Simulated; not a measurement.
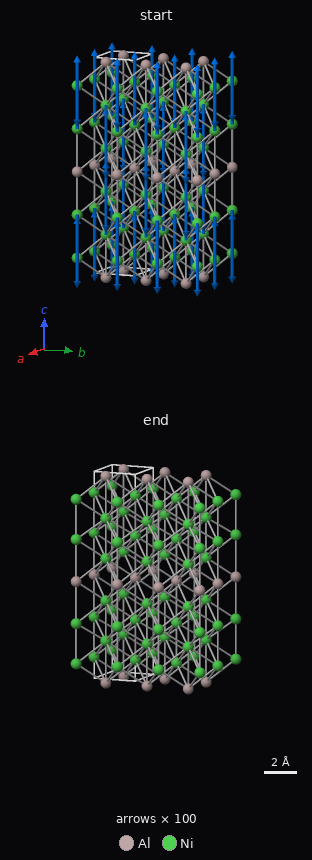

The structure of a crystal of AlNi4 (a generated structure, set up in I4/mmm) (coarse preliminary run) before (top) and after (bottom) a relaxation, at one scale. The blue arrows give the displacements (the part carried along by the change of the cell is left out), magnified 100 times.

Style: ball-and-stick. Shown: the conventional cell (2 times the calculation's cell), repeated 2 × 3 × 1 with one cell outlined, slightly off an axis. Lengths and directions refer to the drawn axes.

Method: DFT PBE, scalar-relativistic, plane waves, PAW. (plane-wave cutoff 420 eV; k-point mesh 8 × 8 × 8; occupations gaussian; smearing width 0.1 eV; collinear spin; cell and atoms relaxed; force threshold 0.04 eV/Å; at most 70 steps)

Question: Describe what moved and what it gained.

Answer: The largest moves relative to the cell, 0.048 Å, are those of Ni atoms. Al stays in place. Cell: a = b 2.816 → 2.899 Å (+2.9 %), c 14.079 → 13.508 Å (−4.1 %). Volume +1.7 %. Some distances before and after: Ni–Ni 2.816 → 2.627 Å, Al–Ni 2.816 → 2.749 Å, Ni–Ni 2.439 → 2.403 Å, Al–Ni 2.439 → 2.470 Å. The space group stays I4/mmm (No. 139). After 4 accepted moves (6 points after the start) the energy has fallen by 9.4 meV per atom. Largest force component: 0.44 eV/Å at the start, 0.038 eV/Å at the end. Pressure: 2.93 GPa at the start and −0.03 GPa at the end. The line search rejected the trial step at point 4 of the run, counted from 0. The SCF was repeated once at an unchanged geometry on a basis and grid sized afresh for the cell, which shifted the energy by 0.1 meV per atom at most. The program noted that the starting moments weren't kept. The run may lie on a higher electronic state than the lowest, so the end point isn't shown to be the ground-state structure.

Cost: the PBE cell relaxation behind this (5 atoms in its input) took 3.1 min of wall time on 4 threads of Intel Xeon at 2.7 GHz, with a peak memory of 0.58 GiB. The command was `dft run input.yaml --threads 4 --pin off --max-ram 8192MiB --backend cpu --events-out ev --progress --plain --runs-dir out`. The host was shared with other jobs. The program was a development build.
